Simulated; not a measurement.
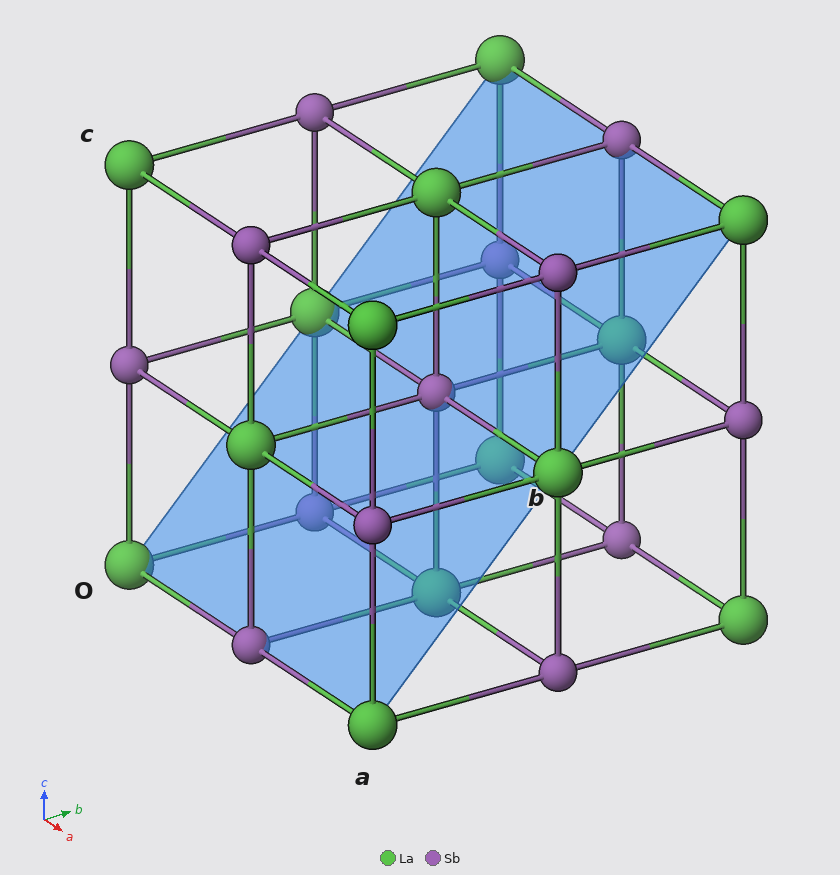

For LaSb, coordinates from a relaxation with DFT, PBE, plane waves, PAW; the starting structure was generated, so it need not be a known form of this composition: every member of one family of equally spaced planes, hx + ky + lz = a whole number, that cuts the unit cell is shaded (one member passes through the origin O). Symmetry computed with spglib at a tolerance of 0.002 Å; standard conventional cell.

a = 6.553 Å, b = 6.553 Å, c = 6.553 Å, α = 90.00°, β = 90.00°, γ = 90.00°.

Which (hkl) family is drawn?

(0 1 −1); the opposite sign names the same planes. The member next to the origin meets the axes a never, b at 1, c at −1.

What is the spacing?

d = 4.633 Å.

Which atoms of the cell lie in these planes (within 0.03 Å)?

2 of the 4 La, 2 of the 4 Sb.

Time and hardware: the PBE relaxation behind this (2 atoms in its input) took 5.1 s of wall time on 2 threads (processor not recorded). The program was a development build.
